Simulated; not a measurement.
# What a change does: band-structure calculation on SiS₂

System: SiS₂ (R3m, 3 atoms in the cell).
Method of the first run: DFT, r2SCAN, plane waves, PAW, no spin polarisation.

The structure was built on a prototype by a generator. The geometry comes from this level: r2scan-rvv10 (a point of a series of strains). Text and figures count atoms from 1; the logs count them from 0 in places.

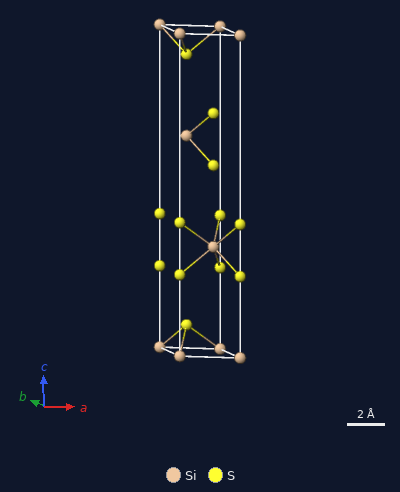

The structure as given in the input (ball-and-stick view of the cell 3 times as large as that of the calculation, set on its symmetry axes, seen slightly off an axis).

**The input, the first run**
```yaml
crystal:
  lattice:
    - [1.697960304, 0.9803178386, 6.009943671]
    - [-1.697960304, 0.9803178386, 6.009943671]
    - [0.0, -1.9606356771, 6.009943671]
  atoms:
    - { symbol: Si, position: [-1.32177e-05, -1.32177e-05, -1.32177e-05] }
    - { symbol: S, position: [0.4141211953, 0.4141211953, 0.4141211953] }
    - { symbol: S, position: [0.2525586891, 0.2525586891, 0.2525586891] }
kpoints:
  mp_grid: { grid: [10, 10, 10] }
  band_path:
    path:
      - [0.0, 0.0, 0.0]
      - [-0.5, -0.5, -0.5]
      - [-0.5, -0.1826791076, -0.8173208924]
      - [-0.1826791076, 0.1826791076, -0.5]
      - [0.0, 0.0, -0.5]
      - [0.0, 0.3413395538, -0.3413395538]
      - [-0.3413395538, 0.0, -0.6586604462]
      - [-0.5, 0.0, -0.5]
      - [0.2, 0.2, -0.3]
    npoints: 1
hamiltonian:
  xc: r2scan
scf:
  occupations: { method: fixed }
  n_extra_bands: 4
output:
  forces: true
  stress: true
  eigenvalues: true
```

Hardware: 4 threads of an Arm (aarch64) CPU, shared host.

**Output, shortened to warnings, some set-up lines, iterations and results (the first run)**
```
Basis set: ecut = 500 eV, 1533 PW (Γ), FFT grids on a1−a3, a2−a3, a3, exchange–correlation on 100×100×192 points (64 copies of the dense FFT grid, shifted against one another)
Symmetry: 6 space group operations
k-points: 116 of 1000 (time reversal used)
Initial density: superposition of atomic densities (neutral atoms: chi_scale 0, normalization atom), corrected by the library's trained network
[...]
SCF iter   1: F=—  HF=-2450.843049 eV  |F-HF|=—  |Δ(HF+E_count)|=         —  Δρ=9.08e-3  dr2=1.06e-1  dr2_τ=2.11e-2  ethr=1.77e-3  ⟨swp⟩=5.5  Hψ=8280  notcnv=0  defer=221
SCF iter   2: F=—  HF=-2450.873259 eV  |F-HF|=—  |Δ(HF+E_count)|=   3.02e-2  Δρ=5.63e-3  dr2=4.64e-2  dr2_τ=1.24e-3  ethr=6.64e-4  ⟨swp⟩=3.3  Hψ=3457  notcnv=0  defer=226
SCF iter   3: F=—  HF=-2450.863043 eV  |F-HF|=—  |Δ(HF+E_count)|=   1.02e-2  Δρ=2.70e-3  dr2=3.15e-3  dr2_τ=5.41e-5  ethr=2.90e-4  ⟨swp⟩=2.1  Hψ=2211  notcnv=0  defer=226
SCF iter   4: F=—  HF=-2450.863211 eV  |F-HF|=—  |Δ(HF+E_count)|=   1.69e-4  Δρ=5.25e-4  dr2=8.45e-5  dr2_τ=4.20e-6  ethr=1.97e-5  ⟨swp⟩=2.9  Hψ=2480  notcnv=0  defer=226
SCF iter   5: F=—  HF=-2450.863274 eV  |F-HF|=—  |Δ(HF+E_count)|=   6.21e-5  Δρ=9.81e-5  dr2=6.28e-6  dr2_τ=2.98e-7  ethr=5.28e-7  ⟨swp⟩=2.1  Hψ=2343  notcnv=0  defer=226
SCF iter   6: F=—  HF=-2450.863276 eV  |F-HF|=—  |Δ(HF+E_count)|=   2.58e-6  Δρ=5.23e-5  dr2=3.80e-6  dr2_τ=1.74e-7  ethr=3.92e-8  ⟨swp⟩=2.3  Hψ=2209  notcnv=0  defer=226
SCF iter   7: F=—  HF=-2450.863276 eV  |F-HF|=—  |Δ(HF+E_count)|=   5.00e-7  Δρ=1.36e-5  dr2=1.61e-7  dr2_τ=1.09e-9  ethr=2.38e-8  ⟨swp⟩=2.2  Hψ=1687  notcnv=0  defer=226
SCF iter   8: F=-2450.863276 eV  HF=-2450.863276 eV  |F-HF|=1.95e-9  |Δ(HF+E_count)|=   3.95e-8  Δρ=2.29e-6  dr2=4.43e-9  dr2_τ=2.30e-10  ethr=6.25e-10  ⟨swp⟩=8.3  Hψ=8435  …
SCF 1 converged in 8 iterations: F = -2450.863276 eV  dr2 = 4.43e-9
NSCF: frozen V_eff on 9 k-points
SCF converged after 8 iterations
Free energy (F): -2450.863276 eV
Harris-Foulkes:  -2450.863276 eV  (|F-HF|=1.95e-9)
Internal energy: -2450.863276 eV  (E = F + TS)
E sigma→0 (E₀):  -2450.863276 eV
Fermi energy:    5.665732 eV
--- Per-component energies (eV) ---
  E_band       = -7.453925
  E_kinetic    = 251.760796
  E_local      = -285.302553  (includes V_loc(G=0)·N_el)
  E_nonlocal   = 78.569260
  E_hartree    = 92.776681
  E_xc         = -233.241351
  E_vxc        = -237.134636  (∫ρ·V_xc dr)
  E_paw        = -1737.698741  (= ΣΔE_a)
  E_vpaw       = -12.053723  (= ΣTr[D̂ρ^β])
  E_aug_tail   = 0.000006  (compensation charges beyond the density's cutoff)
  E_vtau       = 11.153064  (kinetic-family band-sum trace: ∫τ·v_τ [+ j·A + Jᵃ·Aᵃ] dr)
  E_ewald      = -617.431407
  E_core_change = -0.295966  (= ΣΔE_core)
  E_smearing   = -0.000000  (= −TS)
  E_closure    = -0.000000  (closes the sum)
  Σ components = -2450.863276   (vs F -2450.863276, Δ=0.00e0)
--- Forces (eV/Å), atoms counted from 1 ---
  atom   1  Si    -0.00000000    -0.00000000    -0.00299407
  atom   2  S      0.00000000    -0.00000000    -0.05278416
  atom   3  S      0.00000000     0.00000000     0.05580013
  max |Σ_I F_I| component: 2.19e-5 eV/Å
--- Stress (GPa, compression-positive) ---
      -11.058070      -0.000000      -0.000000
       -0.000000     -11.058070       0.000000
        0.000000       0.000000      -0.017635
  P = ⅓ Tr σ = -7.3779 GPa (-73.779 kbar)
```

For the second run the input was changed thus:
```diff
-  xc: r2scan
+  xc: pbe
-  occupations: { method: fixed }
+  occupations: { method: fermi_dirac, width: 0.02 }
```

How does the second run compare with the first run?

The total energies belong to different methods, so their difference says nothing on which is more stable or more accurate. The gap on the mesh goes from 0.44 to 0.19 eV. The pressure goes from −7.38 to −5.65 GPa. The largest force goes from 0.056 to 0.114 eV/Å. The functional changes from r2SCAN to PBE. The SCF takes 6 iterations against 8. The default cutoff goes from 500 to 420 eV with the change. The plane waves at Γ go from 1533 to 1179.

**Output, shortened to warnings, some set-up lines, iterations and results (the second run)**
```
Basis set: ecut = 420 eV, 1179 PW (Γ), FFT grids on a1−a3, a2−a3, a3, exchange–correlation on 48×48×90 points (8 copies of the dense FFT grid, shifted against one another)
Symmetry: 6 space group operations
k-points: 116 of 1000 (time reversal used)
Initial density: superposition of atomic densities (neutral atoms: chi_scale 0, normalization atom), corrected by the library's trained network
[...]
SCF iter   1: F=—  HF=-2440.032308 eV  |F-HF|=—  |Δ(HF+E_count)|=         —  Δρ=5.19e-3  dr2=3.17e-2  ethr=1.77e-3  ⟨swp⟩=6.8  Hψ=10474  notcnv=0
SCF iter   2: F=—  HF=-2440.027044 eV  |F-HF|=—  |Δ(HF+E_count)|=   5.26e-3  Δρ=2.04e-3  dr2=2.27e-3  ethr=1.98e-4  ⟨swp⟩=2.2  Hψ=2856  notcnv=0
SCF iter   3: F=—  HF=-2440.027208 eV  |F-HF|=—  |Δ(HF+E_count)|=   1.64e-4  Δρ=7.48e-4  dr2=5.49e-4  ethr=1.42e-5  ⟨swp⟩=2.0  Hψ=2588  notcnv=0
SCF iter   4: F=—  HF=-2440.027218 eV  |F-HF|=—  |Δ(HF+E_count)|=   1.02e-5  Δρ=2.93e-4  dr2=2.15e-5  ethr=3.43e-6  ⟨swp⟩=2.0  Hψ=1956  notcnv=0
SCF iter   5: F=—  HF=-2440.027242 eV  |F-HF|=—  |Δ(HF+E_count)|=   2.37e-5  Δρ=1.83e-5  dr2=2.07e-7  ethr=1.34e-7  ⟨swp⟩=2.3  Hψ=2260  notcnv=0
SCF iter   6: F=-2440.027242 eV  HF=-2440.027242 eV  |F-HF|=5.67e-9  |Δ(HF+E_count)|=   1.24e-7  Δρ=3.58e-6  dr2=3.96e-9  ethr=6.25e-10  ⟨swp⟩=6.1  Hψ=7062  notcnv=0
SCF 1 converged in 6 iterations: F = -2440.027242 eV  dr2 = 3.96e-9
NSCF: frozen V_eff on 9 k-points
SCF converged after 6 iterations
Free energy (F): -2440.027242 eV
Harris-Foulkes:  -2440.027242 eV  (|F-HF|=5.67e-9)
Internal energy: -2440.027214 eV  (E = F + TS)
E sigma→0 (E₀):  -2440.027228 eV
Entropy (-TS):   -0.000028 eV (-0.009 meV/atom)
Fermi energy:    5.949746 eV
--- Per-component energies (eV) ---
  E_band       = -0.710037
  E_kinetic    = 252.251061
  E_local      = -287.442036  (includes V_loc(G=0)·N_el)
  E_nonlocal   = 80.303949
  E_hartree    = 93.038057
  E_xc         = -248.063667
  E_vxc        = -219.991241  (∫ρ·V_xc dr)
  E_paw        = -1712.683180  (= ΣΔE_a)
  E_vpaw       = -11.907551  (= ΣTr[D̂ρ^β])
  E_aug_tail   = 0.000009  (compensation charges beyond the density's cutoff)
  E_ewald      = -617.431407
  E_smearing   = -0.000028  (= −TS)
  E_closure    = -0.000000  (closes the sum)
  Σ components = -2440.027242   (vs F -2440.027242, Δ=0.00e0)
--- Forces (eV/Å), atoms counted from 1 ---
  atom   1  Si    -0.00000000    -0.00000000    -0.00590046
  atom   2  S      0.00000000     0.00000000     0.11427180
  atom   3  S      0.00000000    -0.00000000    -0.10837039
  max |Σ_I F_I| component: 9.48e-7 eV/Å
--- Stress (GPa, compression-positive) ---
       -9.259251      -0.000000       0.000000
       -0.000000      -9.259251       0.000000
       -0.000000       0.000000       1.562358
  P = ⅓ Tr σ = -5.6520 GPa (-56.520 kbar)
```

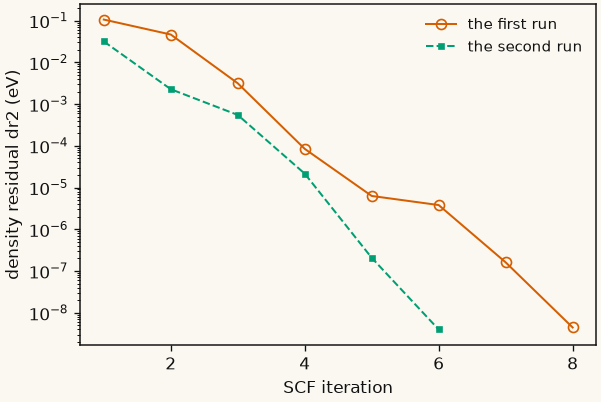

Convergence of the two runs: density residual dr2 against the SCF iteration. The first run takes 8 iterations in all, and the second run takes 6.

**The two runs side by side**

| quantity | the first run | the second run |
| --- | --- | --- |
| outcome | converged | converged |
| free energy per atom (eV) | −816.9544 | −813.3424 |
| gap on the mesh (eV) | 0.44 | 0.19 |
| pressure (GPa) | −7.38 | −5.65 |
| largest force (eV/Å) | 0.056 | 0.114 |
| SCF iterations | 8 | 6 |
| irreducible k-points | 116 | 116 |
| plane waves at Γ | 1533 | 1179 |
| wall time (shared host) | 6.2 s | 2.2 s |
